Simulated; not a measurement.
System: ScAlN2 (ordered alloy on rocksalt lattice), space group R-3m (No. 166), 4 atoms in the primitive cell, relaxed with r2SCAN; a = 3.037 Å, c = 14.746 Å (hexagonal axes). Starting point: PBE, built-in PAW set, no spin polarisation, no spin-orbit coupling, 6×6×6 k mesh, 420 eV cutoff, fixed occupations. Many-body step: G0W0 with empty bands 117, screening cutoff 120 eV and frequency treatment contour deformation.

In PBE the smallest gap over these k points is 0.76 eV, with direct gaps of 2.59 eV at F, 3.05 eV at Γ and 3.20 eV at L.

**What does G0W0 give?**

Over the k points that were corrected, the smallest gap goes from 0.76 eV in PBE (Γ to F) to 1.86 eV in G0W0 (Γ to F), a change of +1.10 eV (+146 %). Counted from the valence top, the lowest empty level moves by +1.10 eV at F, +1.49 eV at Γ and +1.33 eV at L; over the 14 points that were corrected the shifts run from +1.10 to +1.49 eV: a spread of 0.39 eV on a mean of 1.31 eV, so one scissor shift describes this level only roughly. Only two empty levels a point were corrected, so a higher one could drop under them. The top filled level also moves against the valence top, by −0.21 eV at F. The quasiparticle weight (renormalisation factor) lies between 0.75 and 0.79 for the top filled and first empty levels.

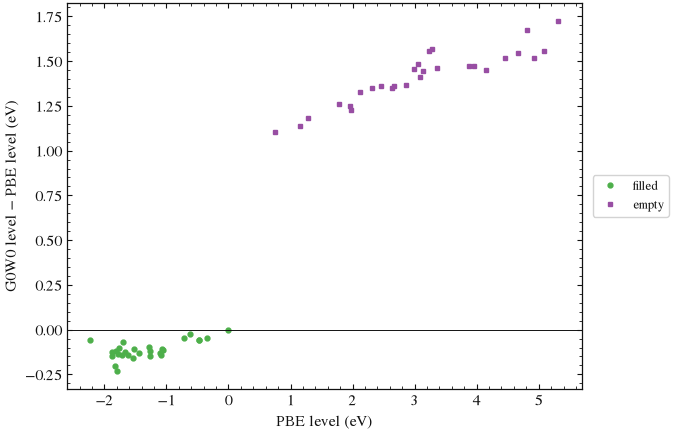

Change of each level from PBE to G0W0 against its PBE energy, both sets counted from their own valence top.

```
k point  PBE direct gap (eV)  G0W0 direct gap (eV)
      F                 2.59                  3.90
      Γ                 3.05                  4.54
      L                 3.20                  4.67
```

The k mesh is thin for GW. The cell was built by a generator and needn't be a form met in nature. Bands, cutoffs and mesh are finite, so these values aren't at the basis limit.

Time and hardware: the run behind this (4 atoms in its input) needed 2.9 min (wall time) on 2 threads of Arm Neoverse V2, with a peak memory of 0.46 GiB. Command: `dft run input.yaml --threads 2 --pin off --max-ram 2211MiB --backend cpu --events-out ev --progress --plain --runs-dir out`. The host was shared, and the program was a development build.
